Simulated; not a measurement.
A series of calculations on In$_{31}$BeP$_{32}$

**1. Relaxation**

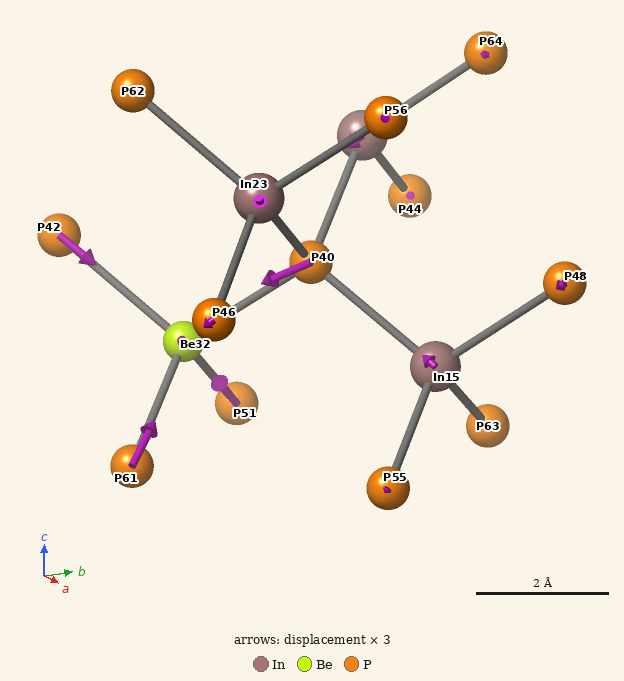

This is a relaxation of a defect cell of composition In31BeP32 (cell charge −1). The starting structure is drawn; purple arrows show the displacements, 3 times their true length.

A ball-and-stick model of the atoms within 4.2 Å of the atom that moves most (axes of the cell of the calculation (origin shifted)), seen slightly off an axis.

All numbers below come from an electronic-structure code, DFT, PBEsol, PAW, plane waves. Settings: plane-wave cutoff 420 eV; k-point mesh 1 × 1 × 1; mesh shifted by (0.25, 0.25, 0.25); no spin polarisation; atoms relaxed in a fixed cell; force threshold 0.03 eV/Å; at most 80 steps.

Atoms of which element are displaced furthest, and by how much?

Answer. Phosphorus: up to 0.32 Å, against 0.14 Å for indium.

What did the optimiser do to the structure, and how much energy did it gain?

Answer. The largest move is that of a P atom, 0.32 Å along [−3 −2 −2]. By element the largest moves are P 0.32 Å, In 0.14 Å, Be 0.04 Å. The cell doesn't change. Among the contacts that change: Be–P 2.571 → 2.244 Å, Be–P 2.537 → 2.247 Å, In–P 2.498 → 2.565 Å, In–P 2.513 → 2.573 Å. Among the angles between lasting bonds that change: In–P–In 111.3° → 102.9°, P–In–P 109.0° → 117.2°, P–In–P 109.6° → 117.1°. Over 4 geometry steps the energy falls by 1.481 eV per cell of the calculation. The largest force component goes from 1.2 to 0.014 eV/Å.

Limits of the set-up: the cell is charged, on a uniform background, and energies carry no finite-size correction.

**2. Relaxation**

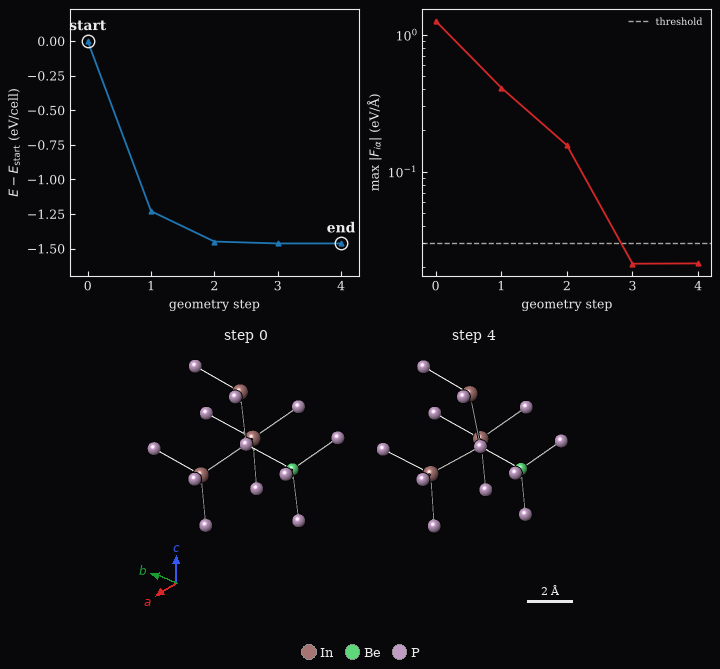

First and last geometry of a relaxation of a defect cell of composition In31BeP32, with the history of the run. The picture is a ball-and-stick view of the atoms within 4.2 Å of the atom that moves most (axes of the cell of the calculation (origin shifted)), seen from a free direction.

Level of theory: DFT, PBEsol, PAW, plane waves. (plane-wave cutoff 420 eV; k-point mesh 1 × 1 × 1; mesh shifted by (0.25, 0.25, 0.25); collinear spin; atoms relaxed in a fixed cell; force threshold 0.03 eV/Å; at most 80 steps)

Question: Read the history and describe the run.

Answer: It converged. The energy falls by 1.463 eV per cell of the calculation in 4 geometry steps. Largest force component: 1.3 eV/Å at the start, 0.021 eV/Å at the end. A P atom moves most: 0.33 Å along [−3 −2 −2]. Largest moves by element: P 0.33 Å, In 0.14 Å, Be 0.04 Å. The cell doesn't change. Near-neighbour distances that change, for instance: Be–P 2.571 → 2.244 Å, Be–P 2.537 → 2.238 Å, Be–P 2.522 → 2.246 Å, In–P 2.498 → 2.568 Å. Bond angles that change, for instance: In–P–In 111.3° → 102.8°, P–In–P 109.0° → 117.3°, P–In–P 109.6° → 117.2°.

**3. Defect**

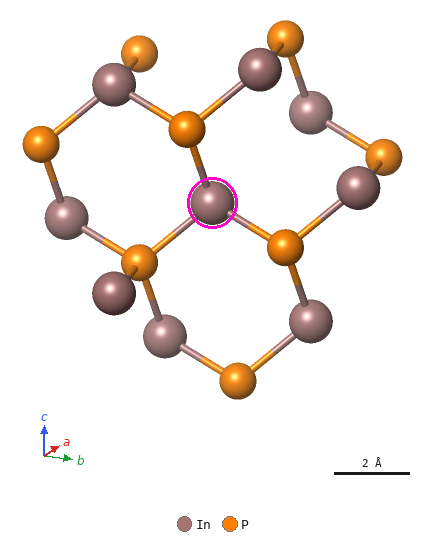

Perfect InP. The picture is a ball-and-stick view of the atoms within 5.4 Å of one point, in a slice 4.2 Å thick across the line of sight, seen from a free direction.

The calculation used DFT, PBEsol, PAW, plane waves. Set-up: plane-wave cutoff 420 eV; k-point mesh 1 × 1 × 1; mesh shifted by (0.25, 0.25, 0.25); no spin polarisation. Fermi-Dirac smearing of 0.01 eV. A uniform background neutralises the charged cell. The axes drawn are those of the host's conventional cell.

An indium atom is replaced by beryllium at the ringed place, in charge state −1. The supercell has 64 sites, and the atoms are relaxed at the host's cell.

How do the neighbours respond?

In the host the In atom has 4 P at 2.55 Å; the Be atom ends with 4 P at 2.24 to 2.25 Å. Of the host's atoms, a phosphorus atom moves furthest from its site, by 0.33 Å.

The relaxed defect, seen from the same direction:

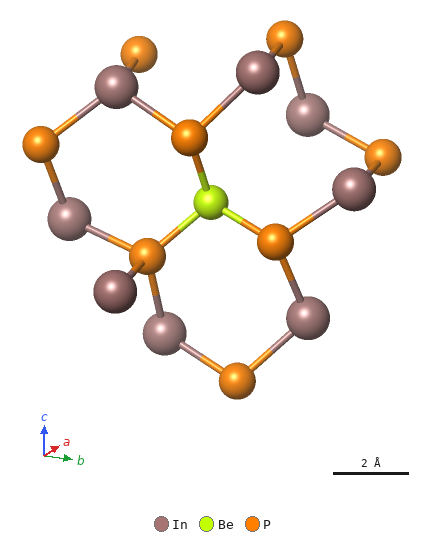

Limits of the set-up: the cell is charged, on a uniform background, and energies carry no finite-size correction.

Of two timed runs behind this (inputs of 64 atoms), the shorter took 7.7 s of wall time and the longer 13 s, on one NVIDIA GB300 GPU, with 8 threads of Arm Neoverse V2. Among them: PBEsol relaxation, 13 s. Launch command: `dft run in.yaml --threads 8 --pin off --max-ram 118750MiB --runs-dir r --events-out ev --progress --plain --backend cuda --devices 0,`. The machines were shared with other jobs. The program was a development build.
